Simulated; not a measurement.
System: HfSiO₄.

How it was computed, with an electronic-structure code: relaxed lattice of one prototype by several density functionals, zero stress, symmetry kept, spin-unpolarised plane waves.

- prototype: tetragonal host
- atoms in cell: 6
- periodic directions: 3

Predict the volume per atom by functional. The cases: PBE; PBEsol; r2SCAN.

PBEsol gives 9.949 Å³, r2SCAN 10.257 Å³ and PBE 10.573 Å³.

```
functional  volume per atom (Å³)  lattice constant a (Å)  lattice constant c (Å)
       PBE                10.573                   3.316                   5.769
    PBEsol                 9.949                   3.310                   5.447
    r2SCAN                10.257                   3.286                   5.700
```

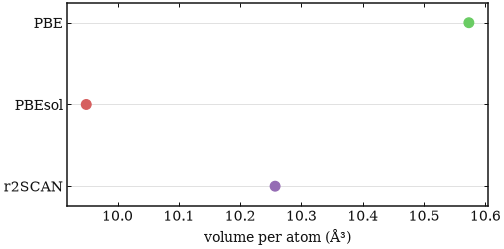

Wall-clock times with 6 atoms in the input: PBEsol relaxation, 29 s; r2SCAN relaxation, 48 s; PBE relaxation, 85 s. They ran on 2 threads of AMD EPYC 7R13 (Zen 3). This isn't a like-for-like benchmark. The machines were shared, and the program was a development build.
